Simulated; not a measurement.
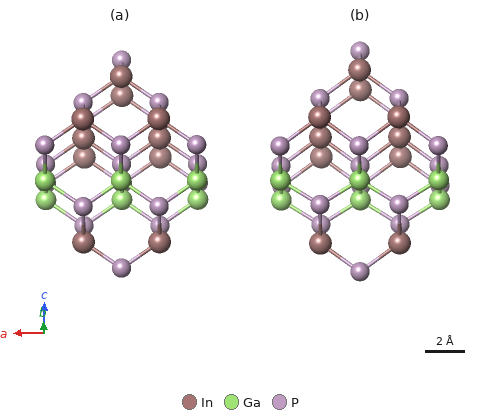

The structure of crystalline In₂GaP₃ (a generated structure, set up in I-4m2) (coarse preliminary run) before (left) and after (right) a relaxation, at one scale.

The picture is a ball-and-stick view of the atoms within 5.8 Å of the atom that moves most (axes of the conventional cell (2 times the calculation's cell)), seen from a free direction. Lengths and directions refer to the drawn axes.

All numbers below come from DFT PBE, scalar-relativistic, plane waves, PAW.

The input:
```yaml
crystal:
  lattice:
    - [-1.96958612, 1.96958612, 8.35624623]
    - [1.96958612, -1.96958612, 8.35624623]
    - [1.96958612, 1.96958612, -8.35624623]
  atoms:
    - { symbol: In, position: [0.83333333, 0.83333333, 0.0] }
    - { symbol: In, position: [0.16666667, 0.16666667, 0.0] }
    - { symbol: Ga, position: [0.5, 0.5, 0.0] }
    - { symbol: P, position: [0.41666667, 0.91666667, 0.5] }
    - { symbol: P, position: [0.08333333, 0.58333333, 0.5] }
    - { symbol: P, position: [0.75, 0.25, 0.5] }
basis:
  ecutwfc: 420
kpoints:
  mp_grid: { grid: [6, 6, 6] }
hamiltonian:
  xc: pbe
scf:
  occupations: { method: gaussian, width: 0.1 }
  lower_state_search: "off"
output:
  forces: true
  stress: true
  eigenvalues: true
relax:
  adjacent_minimum: "off"
  f_tol: 0.04
  max_steps: 70
  cell: { stress_tol: 0.4 }
```

Launched with:
```bash
dft run input.yaml --threads 1 --pin off --max-ram 2560MiB --backend cpu --events-out ev --progress --plain --runs-dir out
```

### Describe what moved and what it gained.

After 3 accepted moves (4 points after the start) the energy has fallen by 0.832 eV per cell of the calculation. Largest force component: 1.9 eV/Å at the start, 0.0037 eV/Å at the end. Pressure: 11.91 GPa at the start and 0.01 GPa at the end. The SCF was repeated once at an unchanged geometry on a basis and grid sized afresh for the cell, which shifted the energy by 5.5 meV per cell of the calculation at most. The largest moves relative to the cell, 0.15 Å, are those of P4 and P5. P5 goes along −c. Largest moves by element: P 0.15 Å, In 0.07 Å. Ga stays in place. Cell: a = b 3.939 → 4.100 Å (+4.1 %), c 16.712 → 17.493 Å (+4.7 %). Volume +13.4 %. Some distances before and after: In1–P4 2.412 → 2.564 Å, Ga3–P4 2.412 → 2.430 Å. Among the angles between lasting bonds that change: Ga3–P4–Ga3 109.5° → 115.1°, P4–Ga3–P4 109.5° → 115.1°, In1–P4–In1 109.5° → 106.2°. The space group stays I-4m2 (No. 119). The run took 2.3 min on 1 thread of Intel(R) Xeon(R) Processor @ 2.50GHz (Skylake/Cascade Lake) (shared host), peak memory 0.46 GiB.
